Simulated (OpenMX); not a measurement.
# TiC (P-6m2) in OpenMX: notebook, part 2 of 3

OpenMX 3.8.5.

### 3 Band structure, PBE

This run uses another cell than the one above, of 10.38 Å³/atom, from an earlier calculation that isn't shown.

The input, TiC.dat:

```
System.CurrrentDirectory             ./
System.Name                          TiC
DATA.PATH                            ./DFT_DATA13
level.of.stdout                      1
level.of.fileout                     0
Species.Number                       2
<Definition.of.Atomic.Species
  Ti  Ti7.0-s3p2d2           Ti_PBE13
  C   C6.0-s2p2d1            C_PBE13
Definition.of.Atomic.Species>

Atoms.Number                         2
Atoms.SpeciesAndCoordinates.Unit     FRAC
<Atoms.SpeciesAndCoordinates
    1  Ti    0.0000000000    0.0000000000    0.5000000000   6.000  6.000
    2  C     0.3333300000    0.6666700000    0.0000000000   2.000  2.000
Atoms.SpeciesAndCoordinates>

Atoms.UnitVectors.Unit               Ang
<Atoms.UnitVectors
     2.9812482000    0.0000000000    0.0000000000
    -1.4906192000    2.5818296000    0.0000000000
     0.0000000000    0.0000000000    2.6979700000
Atoms.UnitVectors>

scf.XcType                           GGA-PBE
scf.SpinPolarization                 off
scf.ElectronicTemperature            580.226
scf.energycutoff                     400.0
scf.maxIter                          100
scf.EigenvalueSolver                 band
scf.Kgrid                            7 7 7
scf.Mixing.Type                      rmm-diisk
scf.Init.Mixing.Weight               0.05
scf.Min.Mixing.Weight                0.001
scf.Max.Mixing.Weight                0.3
scf.Mixing.History                   25
scf.Mixing.StartPulay                8
scf.criterion                        1.0e-8
scf.stress.tensor                    on
MD.Type                              nomd
Band.dispersion                      on
Band.Nkpath                          9
<Band.kpath
   10   0.000000  0.000000  0.000000    0.500000  0.000000  0.000000  G M
    6   0.500000  0.000000  0.000000    0.333333  0.333333  0.000000  M K
   11   0.333333  0.333333  0.000000    0.000000  0.000000  0.000000  K G
    9   0.000000  0.000000  0.000000    0.000000  0.000000  0.500000  G A
   10   0.000000  0.000000  0.500000    0.500000  0.000000  0.500000  A L
    6   0.500000  0.000000  0.500000    0.333333  0.333333  0.500000  L H
   11   0.333333  0.333333  0.500000    0.000000  0.000000  0.500000  H A
    9   0.500000  0.000000  0.500000    0.500000  0.000000  0.000000  L M
    9   0.333333  0.333333  0.000000    0.333333  0.333333  0.500000  K H
Band.kpath>
```

Potentials or basis: OpenMX 2013 PBE set, Ti7.0-s3p2d2, C6.0-s2p2d1, grid cutoff 400 Ry.

Started as:

```console
$ openmx TiC.dat -nt 1 > TiC.std
```

TiC.out:

```text
Required cutoff energy (Ryd) for 3D-grids = 400.0000
      Used cutoff energy (Ryd) for 3D-grids = 424.5652, 424.5676, 388.8014
  Num. of grids of a-, b-, and c-axes = 32, 32, 32

  Num.Grid1.    32
  Num.Grid2.    32
  Num.Grid3.    32

  Cell_Volume =    140.139102984673 (Bohr^3)
  GridVol     =      0.004276706024 (Bohr^3)
  Cell vectors (bohr) of the grid cell (gtv)
    gtv_a =  0.176054443811,  0.000000000000,  0.000000000000
    gtv_b = -0.088026932541,  0.152467202913,  0.000000000000
    gtv_c =  0.000000000000,  0.000000000000,  0.159325750794
    |gtv_a| =  0.176054443811
    |gtv_b| =  0.176053937237
    |gtv_c| =  0.159325750794

***********************************************************

***********************************************************
                  SCF history at MD= 1
***********************************************************

   SCF=   1  NormRD=  1.000000000000  Uele= -16.070872171583
   SCF=   2  NormRD=  1.426139711468  Uele= -16.077887206893
   SCF=   3  NormRD=  1.386951054896  Uele= -16.081632039439
   SCF=   4  NormRD=  0.798436711719  Uele= -16.156402539349
   SCF=   5  NormRD=  0.521275477128  Uele= -16.294691340346
   SCF=   6  NormRD=  0.335672926497  Uele= -16.338184824436
   SCF=   7  NormRD=  0.226082208437  Uele= -16.370651961449
   SCF=   8  NormRD=  0.152490163662  Uele= -16.383878600263
   SCF=   9  NormRD=  0.029713510327  Uele= -16.404466944033
   SCF=  10  NormRD=  0.021443596593  Uele= -16.392641917845
   SCF=  11  NormRD=  0.000744166362  Uele= -16.395437003086
   SCF=  12  NormRD=  0.000060968910  Uele= -16.395512568958
   SCF=  13  NormRD=  0.000003632075  Uele= -16.395498671396
   SCF=  14  NormRD=  0.000000651868  Uele= -16.395498982193
   SCF=  15  NormRD=  0.000000211340  Uele= -16.395499153989
   SCF=  16  NormRD=  0.000000025429  Uele= -16.395499147466

***********************************************************
        Total energy (Hartree) at MD = 1
[... 129 lines left out ...]
  s           0    0.990458267  0.990458267   1.980916534   0.000000000
   sum over m      0.990458267  0.990458267   1.980916534   0.000000000
  s           1    0.264722939  0.264722939   0.529445878   0.000000000
   sum over m      0.264722939  0.264722939   0.529445878   0.000000000
  s           2    0.017621328  0.017621328   0.035242656   0.000000000
   sum over m      0.017621328  0.017621328   0.035242656   0.000000000
   sum over m+mul  1.272802534  1.272802534   2.545605068   0.000000000
  px          0    0.980602697  0.980602697   1.961205394   0.000000000
  py          0    0.980648083  0.980648083   1.961296167   0.000000000
  pz          0    0.976851247  0.976851247   1.953702494   0.000000000
   sum over m      2.938102028  2.938102028   5.876204055   0.000000000
  px          1    0.115208046  0.115208046   0.230416092   0.000000000
  py          1    0.115086312  0.115086312   0.230172624   0.000000000
  pz          1    0.131680446  0.131680446   0.263360892   0.000000000
   sum over m      0.361974804  0.361974804   0.723949608   0.000000000
   sum over m+mul  3.300076832  3.300076832   6.600153663   0.000000000
  d3z^2-r^2   0    0.276017985  0.276017985   0.552035971   0.000000000
  dx^2-y^2    0    0.229269248  0.229269248   0.458538497   0.000000000
  dxy         0    0.229963880  0.229963880   0.459927759   0.000000000
  dxz         0    0.327474603  0.327474603   0.654949207   0.000000000
  dyz         0    0.327466930  0.327466930   0.654933861   0.000000000
   sum over m      1.390192647  1.390192647   2.780385294   0.000000000
  d3z^2-r^2   1   -0.004141993 -0.004141993  -0.008283987   0.000000000
  dx^2-y^2    1   -0.000234571 -0.000234571  -0.000469143   0.000000000
  dxy         1   -0.000181634 -0.000181634  -0.000363269   0.000000000
  dxz         1    0.007158752  0.007158752   0.014317504   0.000000000
  dyz         1    0.007167437  0.007167437   0.014334874   0.000000000
   sum over m      0.009767990  0.009767990   0.019535979   0.000000000
   sum over m+mul  1.399960637  1.399960637   2.799921274   0.000000000

    2    C          Up spin      Down spin     Sum           Diff
            multiple
  s           0    0.564780978  0.564780978   1.129561955   0.000000000
   sum over m      0.564780978  0.564780978   1.129561955   0.000000000
  s           1    0.002149233  0.002149233   0.004298467   0.000000000
   sum over m      0.002149233  0.002149233   0.004298467   0.000000000
   sum over m+mul  0.566930211  0.566930211   1.133860422   0.000000000
  px          0    0.503575799  0.503575799   1.007151597   0.000000000
  py          0    0.503653498  0.503653498   1.007306996   0.000000000
  pz          0    0.473578858  0.473578858   0.947157717   0.000000000
   sum over m      1.480808155  1.480808155   2.961616310   0.000000000
  px          1   -0.011534949 -0.011534949  -0.023069899   0.000000000
  py          1   -0.011557737 -0.011557737  -0.023115474   0.000000000
  pz          1   -0.011896072 -0.011896072  -0.023792144   0.000000000
   sum over m     -0.034988758 -0.034988758  -0.069977517   0.000000000
   sum over m+mul  1.445819396  1.445819396   2.891638793   0.000000000
  d3z^2-r^2   0    0.006691359  0.006691359   0.013382718   0.000000000
  dx^2-y^2    0    0.002440037  0.002440037   0.004880074   0.000000000
  dxy         0    0.002442549  0.002442549   0.004885098   0.000000000
  dxz         0    0.001420226  0.001420226   0.002840452   0.000000000
  dyz         0    0.001416219  0.001416219   0.002832439   0.000000000
   sum over m      0.014410390  0.014410390   0.028820781   0.000000000
   sum over m+mul  0.014410390  0.014410390   0.028820781   0.000000000

***********************************************************
       xyz-coordinates (Ang) and forces (Hartree/Bohr)
***********************************************************

<coordinates.forces
  2
    1    Ti     0.00000   0.00000   1.34899  -0.000229141685 -0.000371848574  0.000000004787
    2     C    -0.00001   1.72123   0.00000   0.000228235896  0.000372365651 -0.000000004787
coordinates.forces>

***********************************************************
       Fractional coordinates of the final structure
***********************************************************

     1     Ti     0.00000000000000   0.00000000000000   0.50000000000000
     2      C     0.33333000000000   0.66667000000000   0.00000000000000
```

Run time: 83 s. Hardware: 1 thread of Arm Neoverse V1, shared host; peak memory 0.61 GiB.

What came out:

```
Free energy             : -1773.0069 eV
Pressure                : 8.4 GPa
Largest force           : 0.022 eV/Å
Band gap along the path : none (metal or under the smearing width)
Mulliken charges        : Ti +0.05; C -0.05 e
```

Forces in eV/Å, atoms in the order of the input:
```
Ti  -0.012 -0.019  0.000
C    0.012  0.019  0.000
```

Levels at the corners of the path, in eV from the Fermi level:
```
point  band 6  band 7  band 8  band 9  band 10  band 11
    Γ   -1.47   -1.46   -0.97    2.29     3.50     3.50
    M   -4.87   -0.74   -0.47    0.52     3.15     3.75
    K   -3.54   -3.21   -0.39    2.09     2.46     2.65
    Γ   -1.47   -1.46   -0.97    2.29     3.50     3.50
    A   -5.67   -0.32   -0.31    1.19     1.21     4.83
    L   -4.07   -2.55   -2.16    1.60     3.52     4.60
    H   -4.57   -3.76   -0.32    1.15     4.36     5.28
  A|L   -5.67   -0.32   -0.31    1.19     1.21     4.83
  M|K   -4.87   -0.74   -0.47    0.52     3.15     3.75
    H   -4.57   -3.76   -0.32    1.15     4.36     5.28
```

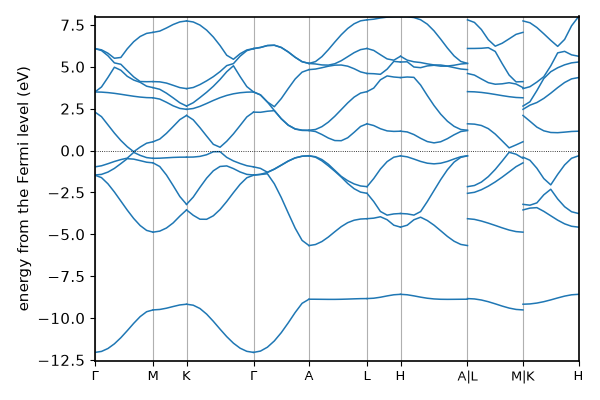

Bands along the path. Deeper bands lie below the picture.

Caveat: Mulliken charges move with the basis; the basis of atomic orbitals isn't converged, which shifts pressures, moduli and gaps.

### 4 Band structure, PBE

This run uses another cell than the one above, of 10.81 Å³/atom, from an earlier calculation that isn't shown.

TiC.dat, as its differences from that of step 3:

```diff
@@ -20,4 +20,4 @@
 <Atoms.UnitVectors
-     2.9812482000    0.0000000000    0.0000000000
-    -1.4906192000    2.5818296000    0.0000000000
+     3.0420900000    0.0000000000    0.0000000000
+    -1.5210400000    2.6345200000    0.0000000000
      0.0000000000    0.0000000000    2.6979700000
```

Started as:

```console
$ openmx TiC.dat -nt 1 > TiC.std
```

Wall time 80 s (1 thread of Arm Neoverse V1, shared host); peak memory 0.59 GiB.

It converged, with:

| Item | Value |
| --- | --- |
| Free energy | -1773.0273 eV |
| Pressure | -0.5 GPa |
| Largest force | 0.017 eV/Å |
| Band gap along the path | none (metal or under the smearing width) |
| Mulliken charges | Ti +0.08; C -0.08 e |

Forces on the atoms (eV/Å):
```
Ti  -0.011 -0.013  0.000
C    0.011  0.013  0.000
```

Levels at the corners of the path, in eV from the Fermi level:
| point | band 5 | band 6 | band 7 | band 8 | band 9 | band 10 | band 11 | band 12 |
| --- | --- | --- | --- | --- | --- | --- | --- | --- |
| Γ | -12.00 | -1.65 | -1.63 | -1.03 | 2.30 | 3.23 | 3.23 | 5.72 |
| M | -9.65 | -4.88 | -0.82 | -0.35 | 0.23 | 2.93 | 3.39 | 3.65 |
| K | -9.35 | -3.61 | -3.26 | -0.30 | 1.81 | 2.21 | 2.34 | 3.37 |
| Γ | -12.00 | -1.65 | -1.63 | -1.03 | 2.30 | 3.23 | 3.23 | 5.72 |
| A | -8.88 | -5.63 | -0.54 | -0.54 | 1.04 | 1.06 | 4.65 | 4.85 |
| L | -8.82 | -4.10 | -2.58 | -2.27 | 1.45 | 3.16 | 4.26 | 5.58 |
| H | -8.60 | -4.50 | -3.83 | -0.45 | 1.04 | 4.03 | 4.76 | 5.16 |
| A|L | -8.88 | -5.63 | -0.54 | -0.54 | 1.04 | 1.06 | 4.65 | 4.85 |
| M|K | -9.65 | -4.88 | -0.82 | -0.35 | 0.23 | 2.93 | 3.39 | 3.65 |
| H | -8.60 | -4.50 | -3.83 | -0.45 | 1.04 | 4.03 | 4.76 | 5.16 |

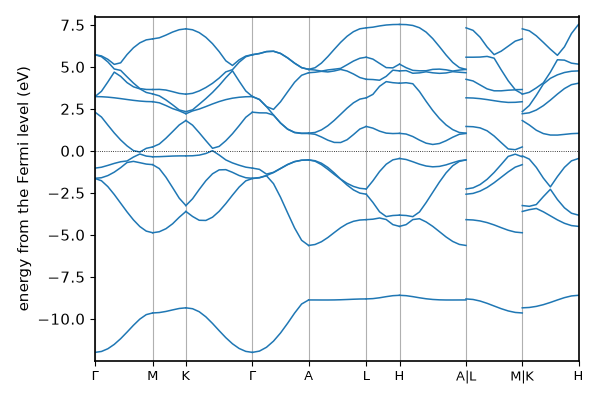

Bands along the path. Deeper bands lie below the picture.

Caveat: Mulliken charges move with the basis; the basis of atomic orbitals isn't converged, which shifts pressures, moduli and gaps.

(Part 2 of 3 ends here.)
